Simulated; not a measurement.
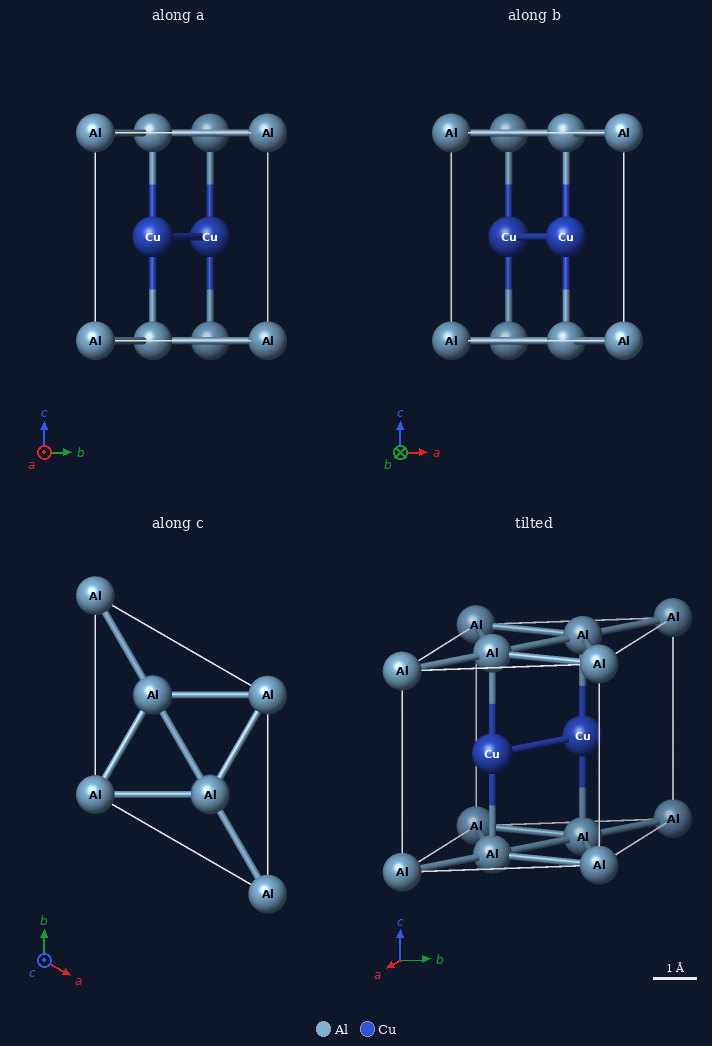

Shown here is a ball-and-stick view of the crystal, taken along the a axis, along the b axis, along the c axis and slightly off an axis. Atoms at the boundary of the conventional unit cell (the box) are drawn once for each face, edge or corner they touch.

Lattice parameters: a = 4.6563 Å, b = 4.6563 Å, c = 4.8643 Å, α = 90.000°, β = 90.000°, γ = 120.000°.

**Express the structure as a CIF with its space group and independent sites.**

```cif
data_structure
_symmetry_space_group_name_H-M 'P 6/m m m'
_symmetry_Int_Tables_number 191
_cell_length_a 4.6563
_cell_length_b 4.6563
_cell_length_c 4.8643
_cell_angle_alpha 90.000
_cell_angle_beta 90.000
_cell_angle_gamma 120.000
_cell_volume 91.34
loop_
_atom_site_label
_atom_site_type_symbol
_atom_site_symmetry_multiplicity
_atom_site_Wyckoff_symbol
_atom_site_fract_x
_atom_site_fract_y
_atom_site_fract_z
_atom_site_occupancy
Al1 Al 2 c 0.3333 0.6667 0.0000 1
Al2 Al 1 a 0.0000 0.0000 0.0000 1
Cu1 Cu 2 d 0.3333 0.6667 0.5000 1
```

The cell started as a random cell made by a generator, so it need not be a real form of the compound. It is drawn as it came out of a relaxation with DFT PBE, scalar-relativistic, plane waves, PAW.

Timing: the PBE cell relaxation behind this (5 atoms in its input) took 59 s on one thread of Arm Neoverse V2, with a peak memory of 0.48 GiB. Command: `dft run input.yaml --threads 1 --pin off --max-ram 2560MiB --backend cpu --events-out ev --progress --plain --runs-dir out`. The host was shared, so the time is rough. The program was a development build.
